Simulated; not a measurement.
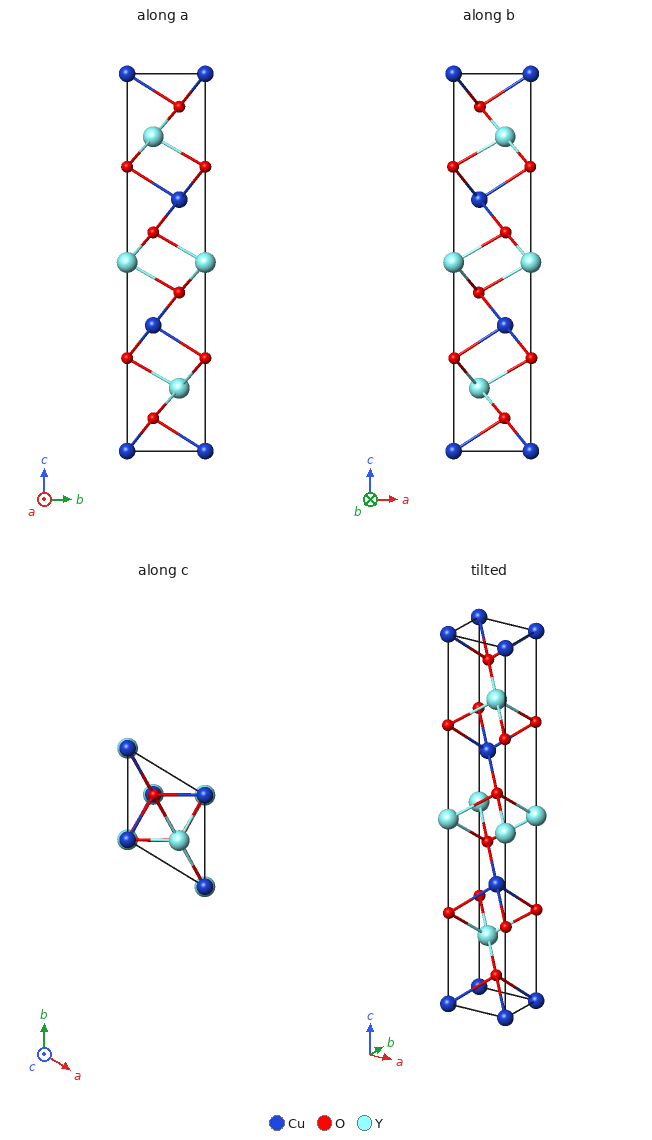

Ball-and-stick drawing of the structure, looking along the a axis, along the b axis, along the c axis and slightly off an axis. The lines enclose the drawn cell (a repeat of the simulation cell); boundary atoms appear with their images.

Lattice parameters: a = 3.4342 Å, b = 3.4785 Å, c = 14.3283 Å, α = 90.000°, β = 90.000°, γ = 121.284°.

Transcribe the picture into a CIF in P1 with every atom of the cell, with free fractional coordinates to two decimals.

```cif
data_structure
_symmetry_space_group_name_H-M 'P 1'
_symmetry_Int_Tables_number 1
_cell_length_a 3.4342
_cell_length_b 3.4785
_cell_length_c 14.3283
_cell_angle_alpha 90.000
_cell_angle_beta 90.000
_cell_angle_gamma 121.284
_cell_volume 146.28
loop_
_atom_site_label
_atom_site_type_symbol
_atom_site_fract_x
_atom_site_fract_y
_atom_site_fract_z
_atom_site_occupancy
Cu1 Cu 0.00 0.00 0.00 1
O1 O 0.66 0.33 0.09 1
Cu2 Cu 0.67 0.33 0.33 1
Y1 Y 0.33 0.67 0.17 1
O2 O 0.33 0.67 0.42 1
Cu3 Cu 0.33 0.67 0.67 1
Y2 Y 0.00 0.00 0.50 1
O3 O 0.01 0.00 0.25 1
O4 O 0.99 0.00 0.75 1
Y3 Y 0.67 0.33 0.83 1
O5 O 0.67 0.33 0.58 1
O6 O 0.34 0.67 0.91 1
```

The model was built from a structure type filled with these elements by a generator (whether the compound takes this form wasn't checked). The cell was then strained or its atoms displaced on purpose. The program was used for an electronic-structure calculation on it.

The r2SCAN single point behind this (4 atoms in its input) took 42 s (wall time) on 2 threads of Intel Xeon at 2.5 GHz (Skylake/Cascade Lake). Command: `dft run input.yaml --threads 2 --pin off --max-ram 2211MiB --backend cpu --events-out ev --progress --plain --runs-dir out`. The host was shared, so the time is rough. The program was a development build.
